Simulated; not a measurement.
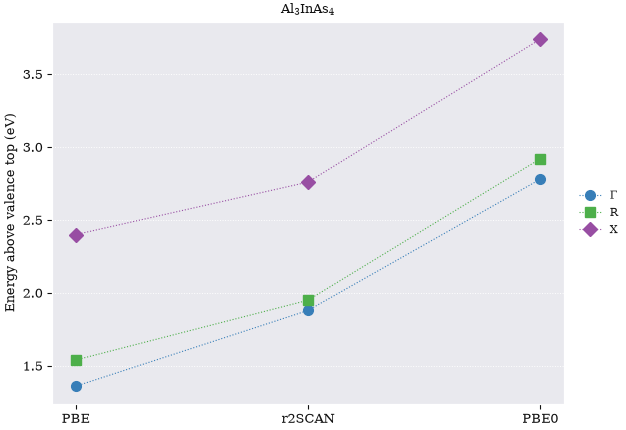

Lowest conduction level at each named k point, counted from the valence-band top at Γ, by several methods on one cell of Al3InAs4 (ordered alloy on zincblende lattice), space group P-43m (No. 215), 8 atoms in the cell, relaxed with r2SCAN; cubic a = 5.780 Å. All runs are without spin-orbit coupling and carry no moments.

| method | program | Γ (eV) | R (eV) | X (eV) |
| --- | --- | --- | --- | --- |
| PBE | unnamed code | 1.36 | 1.54 | 2.40 |
| r2SCAN | unnamed code | 1.88 | 1.95 | 2.76 |
| PBE0 | unnamed code | 2.78 | 2.92 | 3.74 |

Question: Estimate the HSE06 values. It was run as: HSE06, built-in PAW set, 4×4×4 k mesh, 420 eV cutoff, fixed occupations.

Answer: HSE06 screens off the long-range part of PBE0's exact exchange, so it lies between PBE and PBE0, here 0.60 eV under PBE0 at Γ. HSE06 gives 2.18 eV at Γ, 2.29 eV at R and 3.09 eV at X, which is +0.82 eV from PBE at Γ.

Question: Does HSE06 shift these levels rigidly from PBE?

Answer: The shifts are +0.82 eV at Γ, +0.75 eV at R and +0.69 eV at X, and at points that aren't plotted +0.77 eV (M): over the named points that both runs hold, a spread of 0.13 eV on a mean of 0.76 eV, so one shift describes them only roughly.

Question: How do the methods rank at Γ?

Answer: From low to high: PBE 1.36, r2SCAN 1.88, HSE06 2.18, PBE0 2.78 eV.

Settings. PBE: built-in PAW set, 4×4×4 k mesh, 420 eV cutoff, Fermi-Dirac smearing of 0.02 eV. r2SCAN: built-in PAW set, 4×4×4 k mesh, 500 eV cutoff, fixed occupations. PBE0: built-in PAW set, 4×4×4 k mesh, 420 eV cutoff, fixed occupations.

Spin-orbit coupling is left out, which matters for In and As. The cell was built by a generator and needn't be a form met in nature. r2SCAN, HSE06 and PBE0: the PAW data sets were made with another functional. LDA, GGA and most meta-GGA functionals understate gaps.

Wall-clock times with 8 atoms in the input: r2SCAN single point, 6.4 s; PBE band structure, 7.9 s; PBE0 single point, 2.5 min; HSE06 single point, 2.6 min. They ran on 4 threads of Intel Xeon Platinum 8259CL (Skylake/Cascade Lake). Launch command: `dft run input.yaml --threads 4 --pin off --max-ram 6451MiB --backend cpu --events-out ev --progress --plain --runs-dir out`. The times give a sense of scale, and aren't a controlled comparison. The hosts were shared, so the times are rough. The program was a development build.
